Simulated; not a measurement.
**Geometry relaxation of GaN (part 1 of 2)**

- system: GaN (2 atoms in the cell)
- method: DFT PBE, scalar-relativistic, plane waves, PAW, no spin polarisation

The structure was made by swapping elements on the sites of another compound; it need not be a known phase. It belongs to a series of runs on one base structure; here: CuAu (L1_0) type (P4/mmm, No. 123). Figures and captions count atoms from 1; the log counts them from 0 in places.

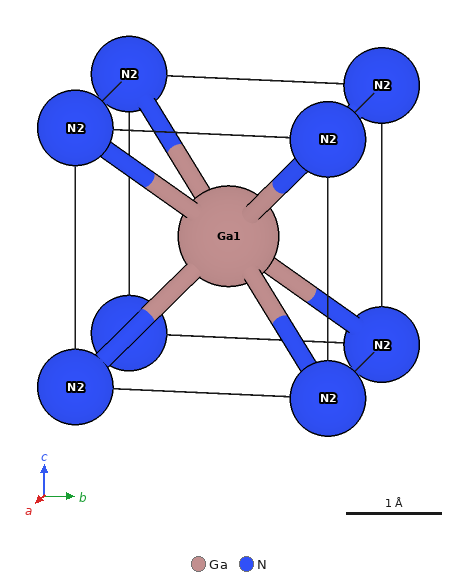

The starting structure (ball-and-stick view of the cell of the calculation, seen slightly off an axis; atoms are numbered from 1 in the order of the input).

## Input file
```yaml
crystal:
  lattice:
    - [2.7184174049, 0.0, 0.0]
    - [0.0, 2.7184174049, 0.0]
    - [0.0, 0.0, 2.7914539833]
  atoms:
    - { symbol: Ga, position: [0.5, 0.5, 0.5] }
    - { symbol: "N", position: [0.0, 0.0, 0.0] }
basis:
  ecutwfc: 420
kpoints:
  mp_grid: { grid: [20, 20, 20] }
hamiltonian:
  xc: pbe
scf:
  occupations: { method: gaussian, width: 0.1 }
output:
  forces: true
  stress: true
  eigenvalues: true
relax:
  adjacent_minimum: "off"
  f_tol: 0.01
  max_steps: 80
  cell: { stress_tol: 0.05 }
```

Run as:
```bash
dft run input.yaml --threads 1 --pin off --max-ram 2560MiB --backend cpu --events-out ev --progress --plain --runs-dir out
```

## Output
```
Engine: dft, x86_64-unknown-linux-gnu
Pseudopotentials: kind: paw
Pseudopotential: Ga, paw, valence charge 13, recommended cutoff 420 eV (normal), Ga.paw
Pseudopotential: N, paw, valence charge 5, recommended cutoff 420 eV (normal), N.paw
Functional definition: PBE
  parameter kappa = 0.804
  parameter beta = 0.06672455060314922
  exchange = pbe_x(kappa = kappa, mu = beta*pi^2/3)
  correlation = pbe_c(beta = beta)
Crystal: 2 atoms, lattice volume = 20.628 Å³
Basis set: ecut = 420 eV, 405 PW (Γ), exchange–correlation on 40×40×40 points (8 copies of the dense FFT grid, shifted against one another)
Bands: 13, of which v1, the nominal top of the filled ones, is band 9 counted from 1 (8 counted from 0)
Symmetry: 16 space group operations
Space group: P4/mmm (ITA 123), of the structure as read, at distance tolerance 2.7e-5 Å
k-points: 726 of 8000
Non-local potential: Ga, projectors of the file, l = 0: 2, l = 1: 2, l = 2: 3, l = 3: 1
Non-local potential: N, projectors of the file, l = 0: 2, l = 1: 2, l = 2: 1
PAW form: soft (Blöchl's): semilocal exchange-correlation on the pseudo side does not see the compensation charge
PAW one-centre angular grid: Ga, 590 points (default); XC on 64 Gauss nodes
PAW one-centre angular grid: N, 110 points (default); XC on 64 Gauss nodes
Initial density: superposition of atomic densities (neutral atoms: chi_scale 0, normalization atom), corrected by the library's trained network
Initial wavefunctions: pseudopotential atomic-orbital guess
Functional: x = pbe(κ = 0.804, μ = 0.2195149727645171), c = pbe(β = 0.06672455060314922)
SCF iter   1: F=—  HF=-4164.671369 eV  |F-HF|=—  |Δ(HF+E_count)|=         —  Δρ=8.37e-3  dr2=1.03e-2  ethr=1.77e-3  ⟨swp⟩=4.3  Hψ=46917  notcnv=0
preconditioner: auto → none  [metal: Δε(μ)=0.002 eV  Ē_g=17.881 eV  σ=0.100 eV  W_gap=0.01  n_scr=6 (ndim 8)  ℏωp=34.7 eV  f_vac=0.000  D(μ)=1.18/eV (n_scr^D=6)  sad-step TF]
SCF iter   2: F=—  HF=-4164.670284 eV  |F-HF|=—  |Δ(HF+E_count)|=   1.08e-3  Δρ=5.29e-3  dr2=5.23e-3  ethr=5.75e-5  ⟨swp⟩=1.0  Hψ=15253  notcnv=0
SCF iter   3: F=—  HF=-4164.669261 eV  |F-HF|=—  |Δ(HF+E_count)|=   1.02e-3  Δρ=7.81e-4  dr2=1.06e-4  ethr=2.90e-5  ⟨swp⟩=1.3  Hψ=10400  notcnv=0
SCF iter   4: F=—  HF=-4164.669208 eV  |F-HF|=—  |Δ(HF+E_count)|=   5.29e-5  Δρ=3.98e-4  dr2=1.43e-5  ethr=5.88e-7  ⟨swp⟩=2.0  Hψ=15735  notcnv=0
SCF iter   5: F=—  HF=-4164.669220 eV  |F-HF|=—  |Δ(HF+E_count)|=   1.21e-5  Δρ=1.49e-4  dr2=1.69e-6  ethr=7.92e-8  ⟨swp⟩=2.0  Hψ=13619  notcnv=0
SCF iter   6: F=—  HF=-4164.669219 eV  |F-HF|=—  |Δ(HF+E_count)|=   1.15e-6  Δρ=2.83e-5  dr2=7.13e-8  ethr=5.56e-10  ⟨swp⟩=3.1  Hψ=38521  notcnv=0
SCF iter   7: F=-4164.669219 eV  HF=-4164.669219 eV  |F-HF|=1.95e-9  |Δ(HF+E_count)|=   5.13e-8  Δρ=3.24e-6  dr2=9.43e-10  ethr=3.96e-10  ⟨swp⟩=4.0  Hψ=30430  notcnv=0
SCF 1 converged in 7 iterations: F = -4164.669219 eV  dr2 = 9.43e-10
  greatest PAW one-centre occupation: 0.996 electrons in one spin orbital (limit 2), on the Ga atom at site 0 (counted from 0), in its partial waves of l = 2
relax step   1: F+E_penalty+E_count = -4164.66921926 eV  Δ(F+E_penalty+E_count) = +0.000e0 eV  max|allowed force component| = 2.090e-29 eV/Å  Δτ_max = 0.0000 Å  P = -0.041 GPa  Ω = 20.628 Å³  (7 SCF iters, dr2 threshold 1.00e-7 eV, accepted)
Crystal: 2 atoms, lattice volume = 20.613 Å³
Initial density: handed on by an earlier stage of this run
Initial wavefunctions: those handed on with the density
iter 1 solved again at ethr=1.36e-5 eV; its pass at ethr=3.10e-3 eV (dr2=2.44e-3 eV) is discarded
SCF iter   1: F=—  HF=-4164.675656 eV  |F-HF|=—  |Δ(HF+E_count)|=         —  Δρ=5.58e-3  dr2=2.52e-3  ethr=1.36e-5  ⟨swp⟩=1.6  Hψ=63924  notcnv=0
preconditioner: auto → none  [metal: Δε(μ)=0.003 eV  Ē_g=17.869 eV  σ=0.100 eV  W_gap=0.02  n_scr=6 (ndim 8)  ℏωp=34.7 eV  f_vac=0.000  D(μ)=1.26/eV (n_scr^D=18)]
SCF iter   2: F=—  HF=-4164.674970 eV  |F-HF|=—  |Δ(HF+E_count)|=   6.86e-4  Δρ=1.52e-3  dr2=1.66e-4  ethr=1.36e-5  ⟨swp⟩=1.5  Hψ=11877  notcnv=0
SCF iter   3: F=—  HF=-4164.674973 eV  |F-HF|=—  |Δ(HF+E_count)|=   2.74e-6  Δρ=2.26e-4  dr2=4.63e-6  ethr=9.22e-7  ⟨swp⟩=1.5  Hψ=11824  notcnv=0
SCF iter   4: F=—  HF=-4164.674974 eV  |F-HF|=—  |Δ(HF+E_count)|=   1.42e-6  Δρ=3.14e-5  dr2=1.10e-7  ethr=2.57e-8  ⟨swp⟩=2.4  Hψ=15791  notcnv=0
iter 5 did not close the SCF: its close was put off for the readings that it lacked (scf_convergence_deferred on its scf_iter line)
SCF iter   5: F=-4164.674974 eV  HF=-4164.674974 eV  |F-HF|=1.81e-9  |Δ(HF+E_count)|=   1.00e-7  Δρ=8.15e-6  dr2=5.33e-9  ethr=6.09e-10  ⟨swp⟩=2.1  Hψ=15159  notcnv=0
SCF iter   6: F=-4164.674974 eV  HF=-4164.674974 eV  |F-HF|=1.07e-10  |Δ(HF+E_count)|=   2.70e-9  Δρ=2.60e-6  dr2=4.04e-10  ethr=2.96e-11  ⟨swp⟩=1.4  Hψ=29338  notcnv=0
SCF 2 converged in 6 iterations: F = -4164.674974 eV  dr2 = 4.04e-10
relax step   2: F+E_penalty+E_count = -4164.67497435 eV  Δ(F+E_penalty+E_count) = -5.755e-3 eV  max|allowed force component| = 6.311e-30 eV/Å  Δτ_max = 0.0000 Å  P = -0.084 GPa  Ω = 20.613 Å³  energy of the carried Pulay correction = +1.542e-5 eV  (6 SCF iters, dr2 threshold 2.00e-7 eV, accepted)
Crystal: 2 atoms, lattice volume = 20.603 Å³
Basis set: ecut = 420 eV, 389 PW (Γ), exchange–correlation on 40×40×40 points (8 copies of the dense FFT grid, shifted against one another)
iter 1 solved again at ethr=2.03e-8 eV; its pass at ethr=3.10e-3 eV (dr2=3.65e-6 eV) is discarded
SCF iter   1: F=—  HF=-4164.674980 eV  |F-HF|=—  |Δ(HF+E_count)|=         —  Δρ=1.66e-4  dr2=3.48e-6  ethr=2.03e-8  ⟨swp⟩=2.0  Hψ=59057  notcnv=0
preconditioner: auto → none  [metal: Δε(μ)=0.008 eV  Ē_g=17.875 eV  σ=0.100 eV  W_gap=0.05  n_scr=6 (ndim 8)  ℏωp=34.7 eV  f_vac=0.000  D(μ)=1.26/eV (n_scr^D=18)]
SCF iter   2: F=—  HF=-4164.675006 eV  |F-HF|=—  |Δ(HF+E_count)|=   2.59e-5  Δρ=5.47e-5  dr2=4.82e-7  ethr=1.93e-8  ⟨swp⟩=1.0  Hψ=9449  notcnv=0
iter 3 did not close the SCF: its close was put off for the readings that it lacked (scf_convergence_deferred on its scf_iter line)
SCF iter   3: F=-4164.675006 eV  HF=-4164.675006 eV  |F-HF|=4.65e-9  |Δ(HF+E_count)|=   9.46e-8  Δρ=8.15e-6  dr2=9.17e-9  ethr=2.68e-9  ⟨swp⟩=1.5  Hψ=9897  notcnv=0
iter 4 did not close the SCF: its close was put off for the readings that it lacked (scf_convergence_deferred on its scf_iter line)
SCF iter   4: F=-4164.675006 eV  HF=-4164.675006 eV  |F-HF|=1.80e-9  |Δ(HF+E_count)|=  1.13e-10  Δρ=1.95e-6  dr2=6.62e-10  ethr=5.10e-11  ⟨swp⟩=2.1  Hψ=14561  notcnv=0
iter 5 did not close the SCF: its close was put off for the readings that it lacked (scf_convergence_deferred on its scf_iter line)
SCF iter   5: F=-4164.675006 eV  HF=-4164.675006 eV  |F-HF|=4.37e-11  |Δ(HF+E_count)|=  5.86e-10  Δρ=7.31e-7  dr2=3.00e-11  ethr=3.68e-12  ⟨swp⟩=2.0  Hψ=15723  notcnv=0
SCF iter   6: F=-4164.675006 eV  HF=-4164.675006 eV  |F-HF|=9.09e-13  |Δ(HF+E_count)|=  5.09e-11  Δρ=5.67e-8  dr2=4.60e-13  ethr=1.00e-12  ⟨swp⟩=1.1  Hψ=21895  notcnv=0
SCF 3 converged in 6 iterations: F = -4164.675006 eV  dr2 = 4.60e-13
relax step   3: F+E_penalty+E_count = -4164.67500600 eV  Δ(F+E_penalty+E_count) = -3.165e-5 eV  max|allowed force component| = 2.524e-29 eV/Å  Δτ_max = 0.0000 Å  P = -0.016 GPa  Ω = 20.603 Å³  energy of the carried Pulay correction = +4.162e-5 eV  (6 SCF iters, dr2 threshold 5.98e-8 eV, accepted)
Initial wavefunctions: pseudopotential atomic-orbital guess (no wavefunctions were taken with the density)
iter 1 solved again at ethr=3.81e-9 eV; its pass at ethr=3.10e-3 eV (dr2=6.86e-7 eV) is discarded
SCF iter   1: F=—  HF=-4164.675023 eV  |F-HF|=—  |Δ(HF+E_count)|=         —  Δρ=2.61e-4  dr2=3.85e-7  ethr=3.81e-9  ⟨swp⟩=3.0  Hψ=75220  notcnv=0
preconditioner: auto → none  [metal: Δε(μ)=0.008 eV  Ē_g=17.875 eV  σ=0.100 eV  W_gap=0.04  n_scr=6 (ndim 8)  ℏωp=34.7 eV  f_vac=0.000  D(μ)=1.26/eV (n_scr^D=18)]
SCF iter   2: F=—  HF=-4164.675078 eV  |F-HF|=—  |Δ(HF+E_count)|=   5.56e-5  Δρ=1.31e-4  dr2=9.67e-8  ethr=2.14e-9  ⟨swp⟩=1.9  Hψ=12646  notcnv=0
SCF iter   3: F=—  HF=-4164.675088 eV  |F-HF|=—  |Δ(HF+E_count)|=   1.02e-5  Δρ=3.14e-6  dr2=7.36e-10  ethr=5.37e-10  ⟨swp⟩=2.0  Hψ=13419  notcnv=0
SCF iter   4: F=—  HF=-4164.675088 eV  |F-HF|=—  |Δ(HF+E_count)|=   1.36e-9  Δρ=1.15e-6  dr2=1.36e-10  ethr=4.09e-12  ⟨swp⟩=2.0  Hψ=15806  notcnv=0
iter 5 did not close the SCF: its close was put off for the readings that it lacked (scf_convergence_deferred on its scf_iter line)
SCF iter   5: F=-4164.675088 eV  HF=-4164.675088 eV  |F-HF|=1.64e-11  |Δ(HF+E_count)|=  3.46e-11  Δρ=4.04e-7  dr2=1.22e-11  ethr=1.00e-12  ⟨swp⟩=2.2  Hψ=14436  notcnv=0
SCF iter   6: F=-4164.675088 eV  HF=-4164.675088 eV  |F-HF|=9.09e-13  |Δ(HF+E_count)|=  1.91e-11  Δρ=2.50e-8  dr2=5.86e-14  ethr=1.00e-12  ⟨swp⟩=3.8  Hψ=37343  notcnv=0
SCF 4 converged in 6 iterations: F = -4164.675088 eV  dr2 = 5.86e-14
relax step   4: F+E_penalty+E_count = -4164.67508837 eV  Δ(F+E_penalty+E_count) = -8.236e-5 eV  max|allowed force component| = 2.564e-29 eV/Å  Δτ_max = 0.0000 Å  P = -0.013 GPa  Ω = 20.603 Å³  stress off target by 8.53e-2 GPa  SCF on the basis re-selected at this cell (its energy is not comparable with the rows above)  (6 SCF iters)
basis re-selected at this cell: Δ(F+E_penalty+E_count) = -8.236e-5 eV, ΔP = +0.003 GPa vs the last step (what re-selecting the basis moved, of the pressure what is left beyond the Pulay correction that the steps carried, after the strain that the cell walked since its last selection, with what the two solves' SCF thresholds leave and, on support functions, any second-order correction that the steps lacked; it is no measure of the basis error at this ecutwfc). This SCF's stress stands 8.53e-2 GPa from its target on what of the cell is left free (relax.cell.stress_tol is 5.00e-2 GPa) and its largest allowed force component is 2.56e-29 eV/Å (relax.f_tol is 1.00e-2 eV/Å): not within both, so this SCF does not close the relaxation
Crystal: 2 atoms, lattice volume = 20.601 Å³
iter 1 solved again at ethr=9.49e-9 eV; its pass at ethr=3.10e-3 eV (dr2=1.71e-6 eV) is discarded
SCF iter   1: F=—  HF=-4164.675071 eV  |F-HF|=—  |Δ(HF+E_count)|=         —  Δρ=1.40e-4  dr2=1.56e-6  ethr=9.49e-9  ⟨swp⟩=2.0  Hψ=56813  notcnv=0
preconditioner: auto → none  [metal: Δε(μ)=0.013 eV  Ē_g=17.876 eV  σ=0.100 eV  W_gap=0.07  n_scr=6 (ndim 8)  ℏωp=34.7 eV  f_vac=0.000  D(μ)=1.26/eV (n_scr^D=18)]
SCF iter   2: F=—  HF=-4164.675098 eV  |F-HF|=—  |Δ(HF+E_count)|=   2.62e-5  Δρ=3.84e-5  dr2=1.07e-7  ethr=8.65e-9  ⟨swp⟩=1.1  Hψ=10158  notcnv=0
iter 3 did not close the SCF: its close was put off for the readings that it lacked (scf_convergence_deferred on its scf_iter line)
SCF iter   3: F=-4164.675098 eV  HF=-4164.675098 eV  |F-HF|=2.65e-10  |Δ(HF+E_count)|=   2.12e-8  Δρ=5.91e-6  dr2=3.18e-9  ethr=5.93e-10  ⟨swp⟩=1.0  Hψ=9546  notcnv=0
iter 4 did not close the SCF: its close was put off for the readings that it lacked (scf_convergence_deferred on its scf_iter line)
SCF iter   4: F=-4164.675098 eV  HF=-4164.675098 eV  |F-HF|=3.91e-11  |Δ(HF+E_count)|=  4.27e-10  Δρ=5.85e-7  dr2=5.65e-11  ethr=1.77e-11  ⟨swp⟩=1.7  Hψ=11424  notcnv=0
iter 5 did not close the SCF: its close was put off for the readings that it lacked (scf_convergence_deferred on its scf_iter line)
SCF iter   5: F=-4164.675098 eV  HF=-4164.675098 eV  |F-HF|=9.09e-12  |Δ(HF+E_count)|=  1.00e-11  Δρ=2.20e-7  dr2=5.10e-12  ethr=1.00e-12  ⟨swp⟩=2.3  Hψ=14410  notcnv=0
SCF iter   6: F=-4164.675098 eV  HF=-4164.675098 eV  |F-HF|=1.82e-12  |Δ(HF+E_count)|=  3.64e-12  Δρ=4.62e-8  dr2=1.14e-13  ethr=1.00e-12  ⟨swp⟩=2.0  Hψ=24676  notcnv=0
SCF 5 converged in 6 iterations: F = -4164.675098 eV  dr2 = 1.14e-13
```

Time and hardware: the PBE cell relaxation behind this (2 atoms in its input) needed 38 s (wall time) on one thread of Intel Xeon 6975P-C (Granite Rapids), with a peak memory of 0.54 GiB. The host was shared with other jobs. The program was a development build.
